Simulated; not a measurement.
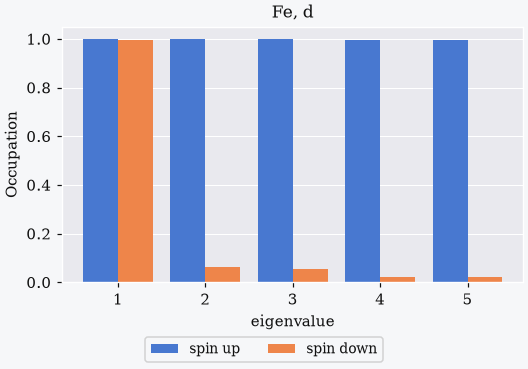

Eigenvalues of the local occupation matrix of the d shell (Löwdin-orthogonalised atomic projectors).

Calculation on CsFeF$_{3}$, space group Pm-3m, 10 atoms in the cell, a structure borrowed from another compound; a = 6.08 Å, b = 6.08 Å, c = 6.08 Å, α = 60.00°, β = 60.00°, γ = 60.00°.

DFT with PBE, PAW plane waves, Ueff = 6.27 eV on Fe d, spin-polarised, 5×5×5 k mesh, 420 eV cutoff, Gaussian smearing of 0.016 eV.

How many states of the shell are filled, counting eigenvalues over 0.6?

Counting eigenvalues over 0.6 as filled, Fe has 6 filled d states (d⁶), 5 up and 1 down, high spin; the eigenvalues sum to 6.1. The small eigenvalues come from mixing with neighbours' orbitals.

The structure was built from a prototype or by substitution, so it need not be a known phase. The atoms aren't at rest in this cell (largest force 0.4 eV/Å), so the relaxed material can differ.

The run behind this (10 atoms in its input) took 1.8 min of wall time on 2 threads (processor not recorded). The program was a development build.
